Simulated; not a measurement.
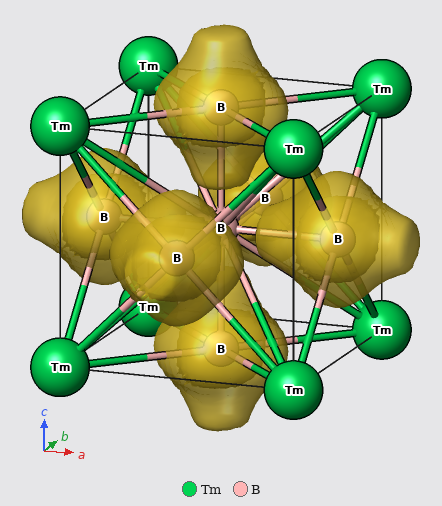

Figure. TmB$_{4}$. Isosurface of the ELF at 0.65 (yellow), seen slightly off an axis. Core shells and regions of very low density are left out. Sticks mark near contacts.

Space group Pm-3m; a structure generated by program, which may or may not match a known phase; computed without spin polarisation; no Hubbard U on the f states and no spin–orbit coupling.

Level of theory: DFT PBE, scalar-relativistic, plane waves, PAW; 4f electrons in the core of a trivalent norm-conserving potential.

Core electrons are replaced by pseudopotentials, and the valence fields are smoothed inside the atomic spheres.

```
Tm B
1.0
     3.68683    0.00000    0.00000
     0.00000    3.68683    0.00000
     0.00000    0.00000    3.68683
Tm B
1 4
Direct
  0.00000 0.00000 0.00000
  0.50000 0.50000 0.50000
  0.00000 0.50000 0.50000
  0.50000 0.00000 0.50000
  0.50000 0.50000 0.00000
```

> Where are the electrons localised?

The surface consists of three regions wrapped around B (the valence shell of each), counted in one cell of 5 atoms. Any copies at cell faces, edges or corners count once. Along the contacts the grid gives the following. B–B (1.84 Å): the ELF peaks at about 0.80 between the atoms. Tm–B (2.61 Å): the ELF peaks at about 0.70 in the valence shell of B, 0.8 Å from its nucleus, and is about 0.15 at the midpoint.

> Does the calculation make it a metal, or give it a gap?

It has no gap at the Fermi level in this calculation.

Run time: the PBE cell relaxation behind this (5 atoms in its input) took 25 s on one thread of Arm Neoverse V1, with a peak memory of 0.34 GiB. Command: `dft run input.yaml --threads 1 --pin off --max-ram 2560MiB --backend cpu --events-out ev --progress --plain --runs-dir out`. The host was shared, so the time is rough. The program was a development build.
